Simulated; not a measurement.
**What a change does: single-point calculation on Sc**

System: Sc (1 atom in the cell).
Method of the first run: DFT, r2SCAN, plane waves (500 eV) with PAW, scalar-relativistic, spin-polarised.

Text and figures count atoms from 1; the logs count them from 0 in places.

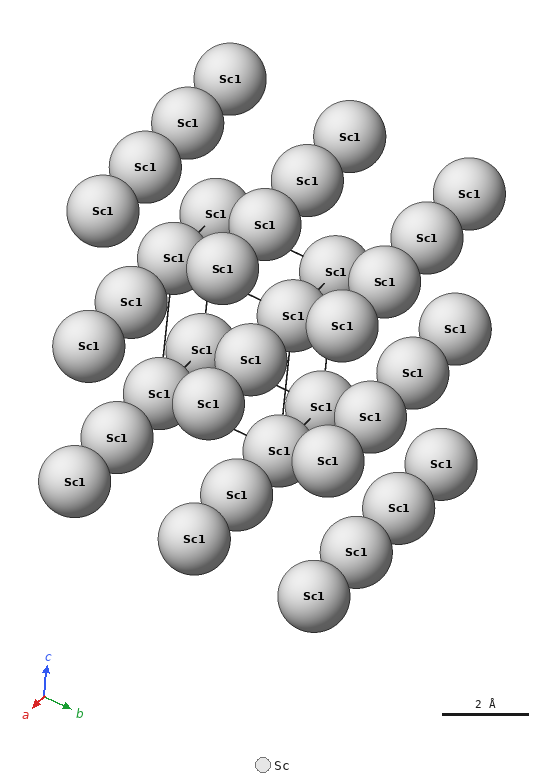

Figure 1. The structure as given in the input (spheres-only view of the cell of the calculation, repeated 3 × 2 × 2, seen slightly off an axis; atoms are numbered from 1 in the order of the input).

**Input, the first run**
```yaml
crystal:
  lattice:
    - [-1.8460918887, 1.8460918887, 1.8460918887]
    - [1.8460918887, -1.8460918887, 1.8460918887]
    - [1.8460918887, 1.8460918887, -1.8460918887]
  atoms:
    - { symbol: Sc, position: [0.0, 0.0, 0.0], spin: 0.299 }
hamiltonian:
  xc: r2scan
  pseudopotentials:
    kind: paw
    paw:
      Sc: "pseudopotentials/Sc.paw"
basis:
  ecutwfc: 500
  fft_grid_basis: typed
kpoints:
  mp_grid: { grid: [20, 20, 20], shift: [0, 0, 0] }
magnetization:
  spin_polarized: true
scf:
  occupations: { method: fermi_dirac, width: 0.05 }
output:
  stress: true
  write_density: true
  write_potential: true
  elf: true
  volumetric_format: npy
```

Hardware: 2 threads of an Arm (aarch64) CPU, shared host.

**Output, shortened to warnings, some set-up lines, iterations and results (the first run)**
```
Basis set: ecut = 500 eV, 627 PW (Γ), exchange–correlation on 96×96×96 points (64 copies of the dense FFT grid, shifted against one another)
Symmetry: 48 space group operations
k-points: 256 of 8000
Initial density: superposition of atomic densities (chi_scale 0.1, normalization cell)
[...]
SCF iter   1: F=—  HF=-2140.569425 eV  |F-HF|=—  |Δ(HF+E_count)|=         —  Δρ=2.23e-2 (↑2.23e-2 ↓1.16e-2)  dr2=3.74e-1  dr2_τ=1.23e-3  dr2_m=8.37e-3  M=0.261 μB ∫|m|=0.261 …
SCF iter   2: F=—  HF=-2140.519035 eV  |F-HF|=—  |Δ(HF+E_count)|=   5.04e-2  Δρ=8.63e-3 (↑8.63e-3 ↓8.25e-3)  dr2=8.91e-2  dr2_τ=4.76e-4  dr2_m=4.10e-4  M=0.320 μB ∫|m|=0.320 …
SCF iter   3: F=—  HF=-2140.491472 eV  |F-HF|=—  |Δ(HF+E_count)|=         —  Δρ=4.43e-3 (↑4.43e-3 ↓3.44e-3)  dr2=7.00e-3  dr2_τ=2.05e-4  dr2_m=8.11e-4  M=0.337 μB ∫|m|=0.337 …
SCF iter   4: F=—  HF=-2140.498538 eV  |F-HF|=—  |Δ(HF+E_count)|=   7.07e-3  Δρ=2.56e-3 (↑2.56e-3 ↓2.40e-3)  dr2=3.29e-3  dr2_τ=8.43e-5  dr2_m=7.59e-5  M=0.357 μB ∫|m|=0.357 …
SCF iter   5: F=—  HF=-2140.504804 eV  |F-HF|=—  |Δ(HF+E_count)|=   6.27e-3  Δρ=8.17e-4 (↑8.17e-4 ↓7.40e-4)  dr2=2.21e-4  dr2_τ=7.38e-6  dr2_m=3.88e-5  M=0.405 μB ∫|m|=0.405 …
[... 5 lines ...]
SCF iter  11: F=—  HF=-2140.506258 eV  |F-HF|=—  |Δ(HF+E_count)|=   1.98e-7  Δρ=1.37e-5 (↑1.26e-5 ↓1.37e-5)  dr2=1.59e-8  dr2_τ=2.25e-9  dr2_m=2.75e-8  M=0.521 μB ∫|m|=0.521 …
SCF iter  12: F=—  HF=-2140.506259 eV  |F-HF|=—  |Δ(HF+E_count)|=   5.75e-7  Δρ=5.46e-6 (↑4.99e-6 ↓5.46e-6)  dr2=5.87e-10  dr2_τ=2.93e-10  dr2_m=6.14e-9  M=0.519 μB …
SCF iter  13: F=—  HF=-2140.506259 eV  |F-HF|=—  |Δ(HF+E_count)|=   4.14e-8  Δρ=6.97e-7 (↑6.32e-7 ↓6.97e-7)  dr2=2.58e-11  dr2_τ=6.16e-12  dr2_m=7.59e-11  M=0.519 μB …
SCF iter  14: F=-2140.506259 eV  HF=-2140.506259 eV  |F-HF|=1.09e-9  |Δ(HF+E_count)|=  8.80e-10  Δρ=4.12e-7 (↑3.26e-7 ↓4.12e-7)  dr2=1.68e-11  dr2_τ=1.94e-12  dr2_m=2.10e-11  …
SCF 1 converged in 14 iterations: F = -2140.506259 eV  dr2 = 1.68e-11
this state was not tested for a lower state beside it, because the mixer in use, unlike msr1, does not test its closes by its own steps (another_mixer; see scf.mixing.algorithm and scf.lower_state_search)
SCF converged after 14 iterations
Magnetization: 0.5184 μB (5.7592 up, 5.2408 down)
Absolute magnetization: 0.5184 μB (∫|ρ↑−ρ↓|, with the PAW one-centre terms)
Spin contamination: 0.0006 ħ² per cell (⟨S²⟩ above its minimum at these occupations)
Per-site moments (μB) at R_I (Å): [(0.2993688327644185, 1.3189790405010404)]
Free energy (F): -2140.506259 eV
Harris-Foulkes:  -2140.506259 eV  (|F-HF|=1.09e-9)
Internal energy: -2140.491105 eV  (E = F + TS)
E sigma→0 (E₀):  -2140.498682 eV
Entropy (-TS):   -0.015154 eV (-15.154 meV/atom)
Fermi energy:    9.159458 eV
--- Per-component energies (eV) ---
  E_band       = -183.583221
  E_kinetic    = 259.606666
  E_local      = -846.356690  (includes V_loc(G=0)·N_el)
  E_nonlocal   = 81.585188
  E_hartree    = 287.222607
  E_xc         = -99.816258
  E_vxc        = -141.018172  (∫ρ·V_xc dr)
  E_paw        = -963.809321  (= ΣΔE_a)
  E_vpaw       = -121.123208  (= ΣTr[D̂ρ^β])
  E_aug_tail   = 0.000005  (compensation charges beyond the density's cutoff)
  E_vtau       = 9.277867  (kinetic-family band-sum trace: ∫τ·v_τ [+ j·A + Jᵃ·Aᵃ] dr)
  E_ewald      = -858.684810
  E_core_change = -0.238492  (= ΣΔE_core)
  E_smearing   = -0.015154  (= −TS)
  E_closure    = 0.000000  (closes the sum)
  Σ components = -2140.506259   (vs F -2140.506259, Δ=0.00e0)
--- Stress (GPa, compression-positive) ---
       -0.008347      -0.000000       0.000000
        0.000000      -0.008347      -0.000000
       -0.000000       0.000000      -0.008347
  P = ⅓ Tr σ = -0.0083 GPa (-0.083 kbar)
```

For the second run the input was changed thus:
```diff
-    - [-1.8460918887, 1.8460918887, 1.8460918887]
-    - [1.8460918887, -1.8460918887, 1.8460918887]
-    - [1.8460918887, 1.8460918887, -1.8460918887]
+    - [-1.7954883431, 1.7954883431, 1.7954883431]
+    - [1.7954883431, -1.7954883431, 1.7954883431]
+    - [1.7954883431, 1.7954883431, -1.7954883431]
```

Predict how the results change.

With the same functional and potentials, the second run lies 30.8 meV per atom higher. The net moment of the cell goes from 0.52 to 0.37 μB. The pressure goes from −0.01 to 5.12 GPa. The volume per atom goes from 25.17 to 23.15 Å³. The cell is scaled evenly with the atoms at fixed fractional positions, so −ΔP/Δ ln V estimates the bulk modulus midway between the two volumes: about 61 GPa. The SCF takes 15 iterations against 14. The plane waves at Γ go from 627 to 603.

**Output, shortened to warnings, some set-up lines, iterations and results (the second run)**
```
Basis set: ecut = 500 eV, 603 PW (Γ), exchange–correlation on 96×96×96 points (64 copies of the dense FFT grid, shifted against one another)
Symmetry: 48 space group operations
k-points: 256 of 8000
Initial density: superposition of atomic densities (chi_scale 0.1, normalization cell)
[...]
SCF iter   1: F=—  HF=-2140.517005 eV  |F-HF|=—  |Δ(HF+E_count)|=         —  Δρ=2.30e-2 (↑2.30e-2 ↓1.22e-2)  dr2=3.53e-1  dr2_τ=1.32e-3  dr2_m=8.03e-3  M=0.261 μB ∫|m|=0.261 …
SCF iter   2: F=—  HF=-2140.474568 eV  |F-HF|=—  |Δ(HF+E_count)|=   4.24e-2  Δρ=8.72e-3 (↑8.72e-3 ↓8.31e-3)  dr2=7.65e-2  dr2_τ=4.91e-4  dr2_m=3.60e-4  M=0.313 μB ∫|m|=0.313 …
SCF iter   3: F=—  HF=-2140.456768 eV  |F-HF|=—  |Δ(HF+E_count)|=         —  Δρ=4.00e-3 (↑4.00e-3 ↓3.65e-3)  dr2=7.31e-3  dr2_τ=1.84e-4  dr2_m=2.35e-4  M=0.321 μB ∫|m|=0.321 …
SCF iter   4: F=—  HF=-2140.465455 eV  |F-HF|=—  |Δ(HF+E_count)|=   8.69e-3  Δρ=2.63e-3 (↑2.59e-3 ↓2.63e-3)  dr2=3.47e-3  dr2_τ=7.78e-5  dr2_m=1.00e-5  M=0.325 μB ∫|m|=0.325 …
SCF iter   5: F=—  HF=-2140.474323 eV  |F-HF|=—  |Δ(HF+E_count)|=   8.87e-3  Δρ=6.58e-4 (↑6.37e-4 ↓6.58e-4)  dr2=2.03e-4  dr2_τ=4.57e-6  dr2_m=1.19e-6  M=0.335 μB ∫|m|=0.335 …
[... 6 lines ...]
SCF iter  12: F=—  HF=-2140.475425 eV  |F-HF|=—  |Δ(HF+E_count)|=   6.08e-7  Δρ=1.31e-5 (↑1.31e-5 ↓1.30e-5)  dr2=4.72e-9  dr2_τ=1.94e-9  dr2_m=3.19e-8  M=0.362 μB ∫|m|=0.362 …
SCF iter  13: F=—  HF=-2140.475425 eV  |F-HF|=—  |Δ(HF+E_count)|=   5.77e-7  Δρ=2.37e-6 (↑2.35e-6 ↓2.37e-6)  dr2=4.54e-10  dr2_τ=7.57e-11  dr2_m=7.97e-10  M=0.369 μB …
SCF iter  14: F=—  HF=-2140.475425 eV  |F-HF|=—  |Δ(HF+E_count)|=   4.92e-9  Δρ=5.25e-7 (↑5.25e-7 ↓4.34e-7)  dr2=3.02e-11  dr2_τ=3.84e-12  dr2_m=1.22e-11  M=0.370 μB …
SCF iter  15: F=-2140.475425 eV  HF=-2140.475425 eV  |F-HF|=8.28e-11  |Δ(HF+E_count)|=  7.01e-10  Δρ=4.34e-7 (↑4.19e-7 ↓4.34e-7)  dr2=7.02e-12  dr2_τ=2.42e-12  dr2_m=2.87e-11 …
SCF 1 converged in 15 iterations: F = -2140.475425 eV  dr2 = 7.02e-12
this state was not tested for a lower state beside it, because the mixer in use, unlike msr1, does not test its closes by its own steps (another_mixer; see scf.mixing.algorithm and scf.lower_state_search)
SCF converged after 15 iterations
Magnetization: 0.3698 μB (5.6849 up, 5.3151 down)
Absolute magnetization: 0.3698 μB (∫|ρ↑−ρ↓|, with the PAW one-centre terms)
Spin contamination: 0.0004 ħ² per cell (⟨S²⟩ above its minimum at these occupations)
Per-site moments (μB) at R_I (Å): [(0.21419761239380378, 1.28282427679183)]
Free energy (F): -2140.475425 eV
Harris-Foulkes:  -2140.475425 eV  (|F-HF|=8.28e-11)
Internal energy: -2140.458720 eV  (E = F + TS)
E sigma→0 (E₀):  -2140.467073 eV
Entropy (-TS):   -0.016705 eV (-16.705 meV/atom)
Fermi energy:    10.156993 eV
--- Per-component energies (eV) ---
  E_band       = -170.969677
  E_kinetic    = 261.167814
  E_local      = -812.142526  (includes V_loc(G=0)·N_el)
  E_nonlocal   = 82.085191
  E_hartree    = 275.946676
  E_xc         = -100.323492
  E_vxc        = -141.744670  (∫ρ·V_xc dr)
  E_paw        = -964.068153  (= ΣΔE_a)
  E_vpaw       = -121.523114  (= ΣTr[D̂ρ^β])
  E_aug_tail   = 0.000005  (compensation charges beyond the density's cutoff)
  E_vtau       = 9.294291  (kinetic-family band-sum trace: ∫τ·v_τ [+ j·A + Jᵃ·Aᵃ] dr)
  E_ewald      = -882.885744
  E_core_change = -0.238492  (= ΣΔE_core)
  E_smearing   = -0.016705  (= −TS)
  E_closure    = 0.000000  (closes the sum)
  Σ components = -2140.475425   (vs F -2140.475425, Δ=0.00e0)
--- Stress (GPa, compression-positive) ---
        5.119422      -0.000000      -0.000000
        0.000000       5.119422      -0.000000
       -0.000000      -0.000000       5.119422
  P = ⅓ Tr σ = 5.1194 GPa (51.194 kbar)
```

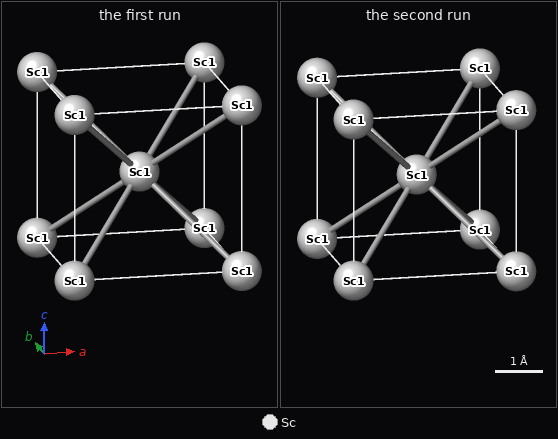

Figure 2. The two input geometries at one scale (ball-and-stick view of the cell 2 times as large as that of the calculation, set on its symmetry axes, seen slightly off an axis). The atoms keep their places relative to the cell (all moves are under 0.005 Å). The drawn cell changes as follows: a = b = c 3.692 → 3.591 Å (−2.7 %); the volume changes by −8.0 %. Among the contacts that change: Sc1–Sc1 3.198 → 3.110 Å.

**The two runs side by side**

| quantity | the first run | the second run |
| --- | --- | --- |
| outcome | converged | converged |
| free energy per atom (eV) | −2140.5063 | −2140.4754 |
| energy per atom, smearing taken to zero (eV) | −2140.4987 | −2140.4671 |
| net moment of the cell (μB) | 0.52 | 0.37 |
| absolute moment of the cell (μB) | 0.52 | 0.37 |
| pressure (GPa) | −0.01 | 5.12 |
| volume per atom (Å³) | 25.17 | 23.15 |
| SCF iterations | 14 | 15 |
| irreducible k-points | 256 | 256 |
| plane waves at Γ | 627 | 603 |
| wall time (shared host) | 11 s | 12 s |

For both runs: Warnings: no lower state was ruled out. For the second run: The cell is under a pressure of 5.1 GPa at this level, so it is not at its volume of zero pressure.

Hardware for the timed run behind this: 2 threads of Arm Neoverse V1. The machine was shared, and the program was a development build.
